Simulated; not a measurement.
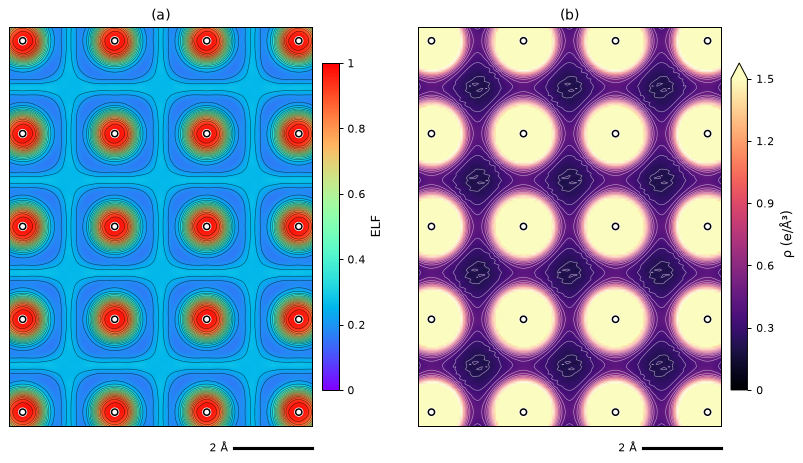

Figure. Co. (a) ELF; (b) valence charge density (pseudo) on the (010) plane of the conventional cell. Circles mark the nuclei in the plane (Co).

Space group Cmcm; set up as Co, beta-Sn type; a generated structure, not necessarily the stable one.

All numbers below come from DFT, LDA (PW92), plane waves (420 eV) with PAW, fully relativistic with spin-orbit coupling.

The density is the valence pseudo-density of a PAW calculation; it isn't the true density close to the nuclei.

```
CELL_PARAMETERS angstrom
0.35334 0.35334 -2.30210
-5.10410 5.10410 0.00000
1.64196 1.64196 0.50390
ATOMIC_POSITIONS crystal
Co 0.50000 0.86404 0.75000
Co 0.00000 0.36404 0.75000
Co 0.50000 0.13596 0.25000
Co 0.00000 0.63596 0.25000
```

> Describe what can be read from this map.

The section cuts through Co sites.
Co–Co (2.38 Å): ρ at the midpoint is about 0.42 e/Å³; the ELF is about 0.25 at the midpoint (no localised pair shows between them).
Between the atoms the lowest density in this plane is 0.18 e/Å³.
The features right at Co lie inside the PAW spheres, where the map follows smoothed inner orbitals and isn't to be read closely.

> Does the calculation make it a metal, or give it a gap?

It has no gap at the Fermi level in this calculation.

Cost: the run behind this (2 atoms in its input) took 3 min on 2 threads (processor not recorded). The program was a development build.
